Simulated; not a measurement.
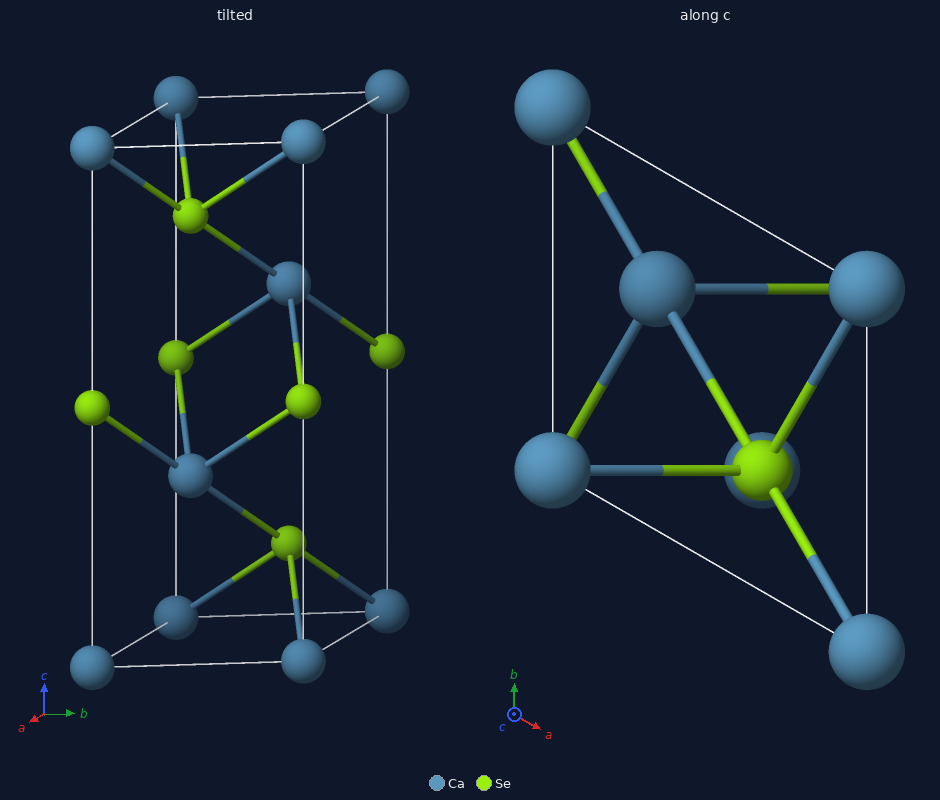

View slightly off an axis and along the c axis, drawn as a ball-and-stick model. The conventional unit cell is drawn as a box.

CaSe, space group R-3m (No. 166), a = 4.197 Å, b = 4.197 Å, c = 10.605 Å, α = 90.00°, β = 90.00°, γ = 120.00°. The model was built from a structure type filled with these elements by a generator (whether the compound takes this form wasn't checked). The cell was then strained or its atoms displaced on purpose. A calculation with the program used it as input.

This one geometry was computed with an electronic-structure code (DFT, plane waves, PAW) at three levels of theory: r2SCAN, PBE and HSE06. It was relaxed with r2SCAN and then strained.

> How does the band gap change with the level of theory?

PBE: a gap of 2.06 eV, indirect; r2SCAN: a gap of 2.52 eV, indirect; HSE06: a gap of 3.01 eV, indirect.

> Collect the results in a table.

| level | cutoff (eV) | k-mesh of the run's cell | gap (eV) | pressure (GPa) |
| --- | --- | --- | --- | --- |
| r2SCAN | 500 | 8×8×8 | 2.52 | -1.5 |
| PBE | 420 | 8×8×8 | 2.06 | -0.9 |
| HSE06 | 420 | 6×6×6 | 3.01 | -1.3 |

Gaps are taken on the k-mesh, the band path or extra points of each run.

Wall-clock times with 2 atoms in the input: PBE single point, 1.3 s; r2SCAN single point, 3.4 s; HSE06 single point, 43 s. They ran on 4 threads (processor not recorded). The times give a sense of scale, and aren't a controlled comparison. The program was a development build.
